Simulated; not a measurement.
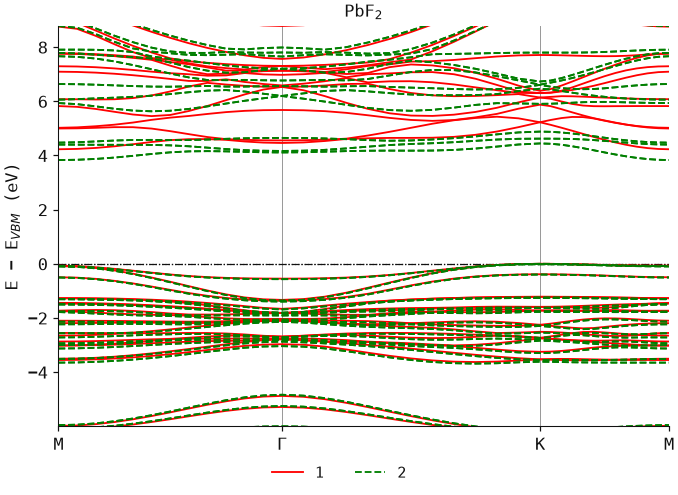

Band structures of a (111) slab cut from PbF$_{2}$ (Fm-3m), ended by F planes, 9 atoms in the cell, by two methods on the same cell. Each is counted from its own valence-band top.

Which curve is which? The methods: PBE, PBE+SOC.

1 is PBE; 2 is PBE+SOC. PBE gives a gap of 4.23 eV along the path and PBE+SOC gives a gap of 3.83 eV along the path. Spin-orbit coupling splits levels that are degenerate without it.

Settings. PBE: DFT PBE, scalar-relativistic, plane waves, PAW, no spin polarisation, 9×9×1 k mesh, 420 eV cutoff, Gaussian smearing of 0.05 eV. PBE+SOC: DFT PBE, spin-orbit coupling, plane waves, PAW, 9×9×1 k mesh, 420 eV cutoff, Gaussian smearing of 0.05 eV.

Time and hardware: of two timed runs behind this (inputs of 9 atoms), the shorter needed 61 s of wall time and the longer 8.3 min, on 2 threads of Arm Neoverse V2. The hosts were shared, so the times are rough. The program was a development build.
